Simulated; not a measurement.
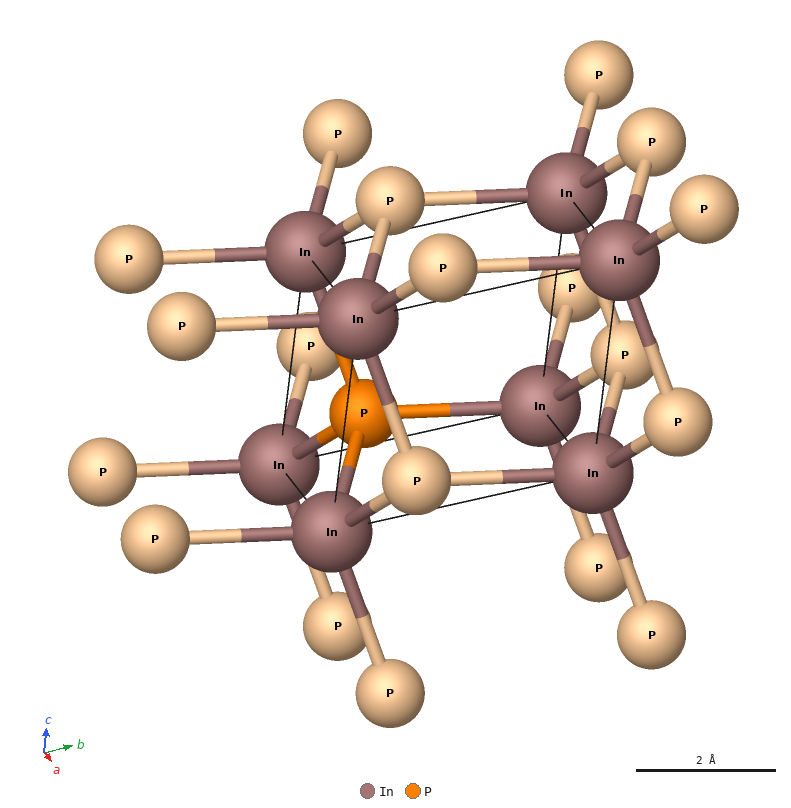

The image is a ball-and-stick drawing of a crystal, viewed slightly off an axis. Thin lines show the simulation cell, with boundary atoms drawn in all their periodic places. Bonds that leave the box are completed with the atoms at their other ends, in fainter colours.

```xyz
2
Lattice="0.0000 2.9792 2.9792 2.9792 0.0000 2.9792 2.9792 2.9792 0.0000" Properties=species:S:1:pos:R:3 pbc="T T T"
In    0.0000    0.0000    0.0000
P     1.4896    1.4896    1.4896
```

The calculation: DFT, PAW plane waves, PBE, with E_cut = 420 eV, a 10×10×10 mesh of k-points, Fermi-Dirac smearing of 0.1 eV, no spin polarisation.

Question: What net charge does each kind of atom have (Bader)?

Answer: In +0.88 e; P -0.88 e.

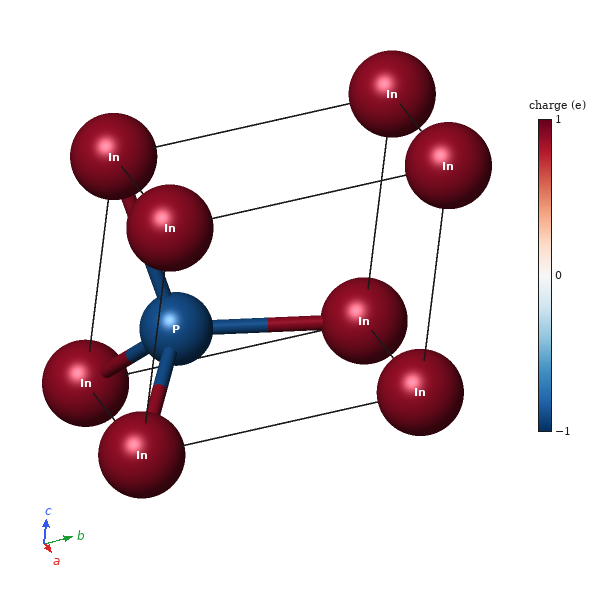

The atoms coloured by those charges.

The structure is a generated cell, made by putting these elements into a known structure type (the compound may or may not exist in this form); no relaxation was done. A calculation with the program used it as input.

The run behind this (2 atoms in its input) took 26 s on one thread (processor not recorded). The program was a development build.
